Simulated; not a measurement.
```
CELL_PARAMETERS angstrom
0.00000 -2.83477 0.00000
2.96447 0.00000 0.00000
0.00000 0.00000 4.68492
ATOMIC_POSITIONS crystal
Sn 0.50000 0.50000 0.00000
O 0.50000 0.00000 0.72085
O 0.50000 0.00000 0.27915
```

Space group Pmmm; a generated structure, not necessarily the stable one; computed pressure about 30 GPa in this cell.

Computed with Kohn-Sham DFT of a periodic cell, PBE, built-in PAW.

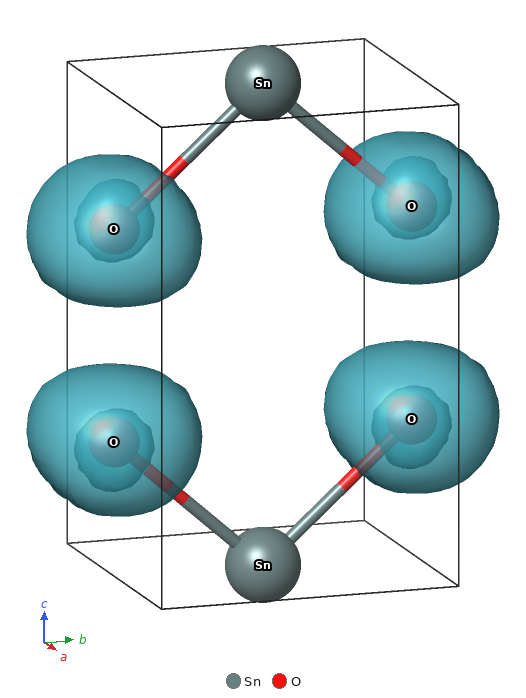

SnO₂. Isosurface of the electron localisation function at 0.7 (cyan), seen slightly off an axis. Core shells and regions of very low density are left out. Sticks mark near contacts.

Core electrons are frozen (PAW), and the valence fields are smoothed inside the atomic spheres.

Where are the electrons localised?

Answer. The surface consists of two regions wrapped around O (the valence shell of each), counted in one cell of 3 atoms. Regions shared between cells count once.

Values along some short contacts:
Sn–O (1.98 Å): the ELF peaks at about 0.80 in the valence shell of O, 0.6 Å from its nucleus, and is about 0.25 at the midpoint: no localised pair shows between them. Sn–Sn (2.83 Å): the ELF is about 0.45 at the midpoint.

Metal or insulator at this level of theory?

Answer. It is metallic or semimetallic at this level of theory: no gap opens.

The PBE cell relaxation behind this (3 atoms in its input) took 47 s of wall time on 2 threads of Arm Neoverse V1, with a peak memory of 0.41 GiB. Launch command: `dft run input.yaml --threads 2 --pin off --max-ram 5632MiB --backend cpu --events-out ev --progress --plain --runs-dir out`. The host was shared, and the program was a development build.
